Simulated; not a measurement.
Given this structure, the input geometry of an electronic-structure calculation (not necessarily at equilibrium); the starting structure was generated, so it need not be a known form of this composition, written in its standard cell:

```cif
data_structure
_symmetry_space_group_name_H-M 'Im-3m'
_symmetry_Int_Tables_number 229
_cell_length_a 4.2262
_cell_length_b 4.2262
_cell_length_c 4.2262
_cell_angle_alpha 90.000
_cell_angle_beta 90.000
_cell_angle_gamma 90.000
_cell_volume 75.48
loop_
_atom_site_label
_atom_site_type_symbol
_atom_site_symmetry_multiplicity
_atom_site_Wyckoff_symbol
_atom_site_fract_x
_atom_site_fract_y
_atom_site_fract_z
_atom_site_occupancy
Yb1 Yb 2 a 0.00000 0.00000 0.00000 1
```

Question: Predict the [001] zone-axis pattern (80 kV, kinematic, B = 0.5 Å²).

Answer: The spots form a square net with both shortest vectors at d = 2.99 Å, 90.0° apart. They are 1 -1 0 and 1 1 0. The pattern has symmetry 4mm. The lattice centring (I) removes all reflections that break h + k + l = 2n.

Strongest reflections with d > 0.92 Å, one of each family (|F|² from tabulated Gaussian fits of the electron scattering factors, times a small damping for the curvature of the Ewald sphere):

```json
{"hkl": "1 1 0", "d (Å)": "2.988", "I (strongest = 100)": "100"}
{"hkl": "2 0 0", "d (Å)": "2.113", "I (strongest = 100)": "59"}
{"hkl": "2 2 0", "d (Å)": "1.494", "I (strongest = 100)": "32"}
{"hkl": "3 1 0", "d (Å)": "1.336", "I (strongest = 100)": "25"}
{"hkl": "4 0 0", "d (Å)": "1.057", "I (strongest = 100)": "14"}
{"hkl": "3 3 0", "d (Å)": "0.996", "I (strongest = 100)": "12"}
```

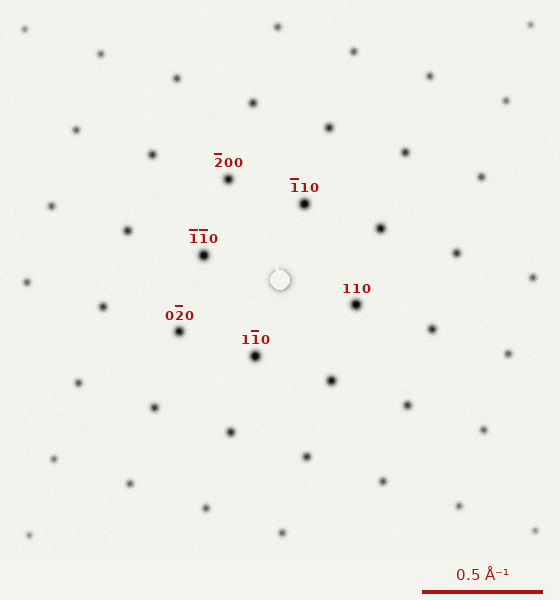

Calculated pattern, seen from the source side with [001] pointing towards the source.

Timing: the run behind this took 1.7 s on 2 threads of Intel Xeon 6975P-C (Granite Rapids). The host was shared, so the time is rough. The program was a development build.
